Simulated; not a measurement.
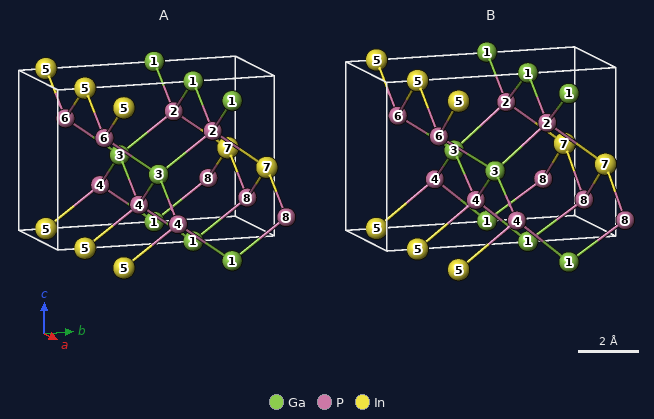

Two geometries of crystalline InGaP2 (a generated structure, set up in Pmn2_1), drawn at one scale. One is the start of a relaxation, the other its converged end. A ball-and-stick model of the cell of the calculation, repeated 2 × 1 × 1 with one cell outlined, seen slightly off an axis.

Theory: DFT, PBE, plane waves, PAW. Settings: plane-wave cutoff 420 eV; k-point mesh 6 × 4 × 4; occupations fermi dirac; smearing width 0.02 eV; no spin polarisation; cell and atoms relaxed; force threshold 0.005 eV/Å.

> Which of the two is the end point?

Structure B is the relaxed one. The largest moves relative to the cell, 0.16 Å, are those of P6 and P8. P6 goes along [0 1 −2]. Largest moves by element: P 0.16 Å, In 0.07 Å, Ga 0.07 Å. The drawn cell changes as follows: a 3.845 → 4.045 Å (+5.2 %), b 7.690 → 8.122 Å (+5.6 %), c 5.437 → 5.726 Å (+5.3 %); the volume changes by +17.0 %. Among the contacts that change: P2–In7 2.354 → 2.578 Å, In5–P8 2.354 → 2.569 Å, In5–P6 2.354 → 2.547 Å, Ga1–P2 2.354 → 2.427 Å. Bond angles that change, for instance: Ga3–P6–In7 109.5° → 116.2°, Ga1–P4–In5 109.5° → 103.9°, In5–P6–In5 109.5° → 105.1°. The space group stays Pmn2_1 (No. 31). Over 5 accepted moves (7 points after the start) the energy falls by 220 meV per atom. Largest force component: 1.6 eV/Å at the start, 0.0013 eV/Å at the end. The pressure goes from 16.83 to 0.00 GPa. At 2 points the geometry stayed and the basis and grid were re-selected for the new cell (energy shift of 1.4 meV per atom at most each time).

Run time: the PBE relaxation behind this (8 atoms in its input) took 55 s of wall time on 4 threads of Arm Neoverse V1, with a peak memory of 0.62 GiB. Launch command: `dft run input.yaml --threads 4 --pin off --max-ram 6451MiB --backend cpu --events-out ev --progress --plain --runs-dir out`. The host was shared with other jobs. The program was a development build.
